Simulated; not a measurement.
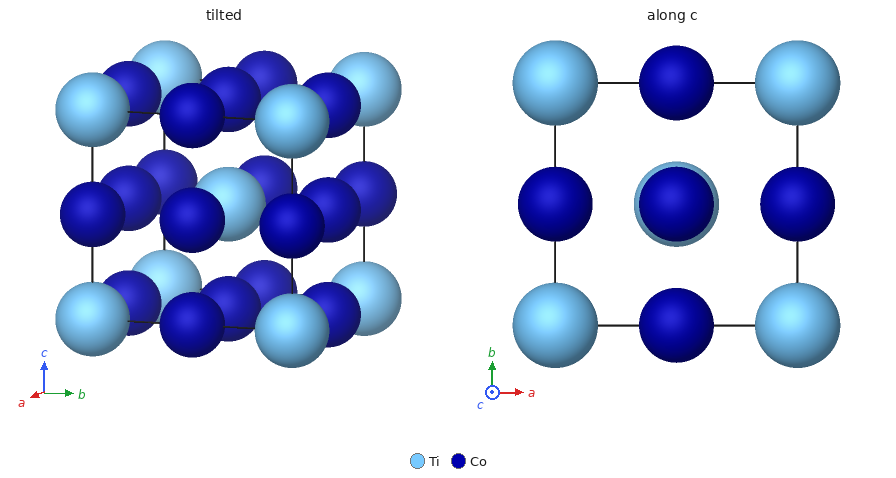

The image is a spheres-only drawing of a crystal, viewed slightly off an axis and along the c axis. The conventional unit cell is outlined; an atom on or near a face, edge or corner is repeated at each equivalent position. Cell: a = 4.71 Å, b = 4.71 Å, c = 4.71 Å, α = 90.00°, β = 90.00°, γ = 90.00°.

Its origin is a random cell made by a generator, so it need not be a real form of the compound. Earlier steps of the study, as a rule a relaxation of our own, may have changed the cell and positions, so they can lie some per cent off the listed ones. It went into a calculation with the program.

Characterise what is shown.

Answer. The stoichiometry is TiCo3. The lattice is body-centred cubic and the space group Im-3m (No. 229). Atoms per cell: 8 (2 Ti, 6 Co). The neighbours of Ti are six Co in an octahedral arrangement at about 2.4 Å. Co is coordinated by four Co and two Ti in an octahedral arrangement (about 2.4 Å to Co, 2.4 Å to Ti).

Computational set-up: unnamed code, DFT PBE, scalar-relativistic, plane waves, PAW, a basis cut at 420 eV, k-points about 0.13 Å⁻¹ apart, Gaussian smearing of 0.1 eV, collinear spins.

Which atoms carry magnetic moments in this run, and how do they order?

Answer. The state reached is ferrimagnetic. Sizes: Ti 0.4 μB and Co 1.1 μB; net moment 2.7 μB in the run's cell of 4 atoms.

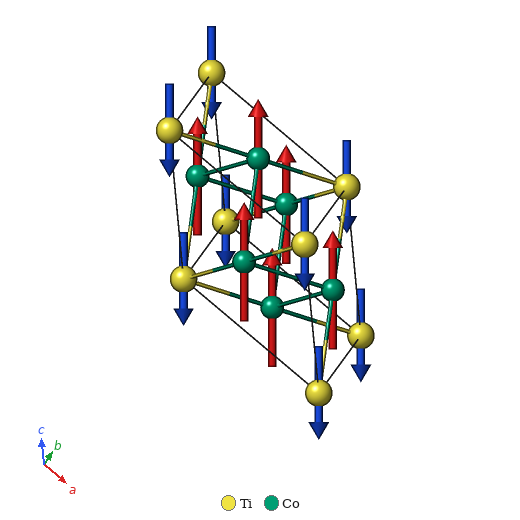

Site moments above 0.25 μB as arrows, small induced ones on non-metal atoms left out (red along the largest or up, blue against, purple across). The run's cell of 4 atoms is drawn, so axes and origin can differ from the first picture.

Metal or not?

Answer. No gap: in this calculation bands cross the Fermi level.

Give the Bader charge of each element.

Answer. Ti +1.19 e; Co -0.40 e.

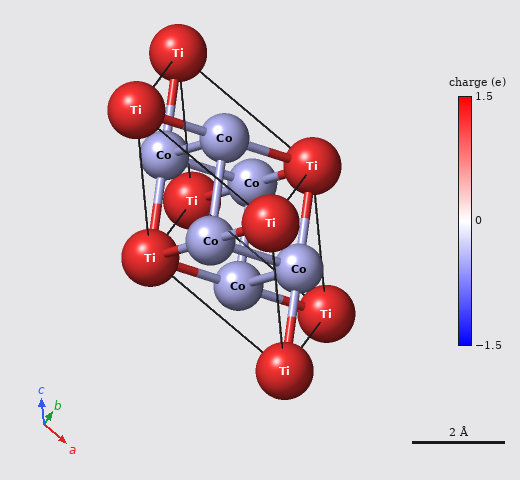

The atoms coloured by those charges. The run's cell of 4 atoms is drawn, so axes and origin can differ from the first picture.

Are forces and stress small enough to call this relaxed?

Answer. Yes. All forces vanish to within 0.01 eV/Å. The pressure is 0.0 GPa, close to zero.

The run behind this (4 atoms in its input, 2 SCF iterations) took 81 s of wall time on one thread of Intel Xeon Platinum 8488C (Sapphire Rapids), with a peak memory of 0.7 GiB. The command was `dft run input.yaml --threads 1 --pin off --max-ram 2560MiB --backend cpu --events-out ev --progress --plain --runs-dir out`. The host was shared with other jobs. The program was a development build.
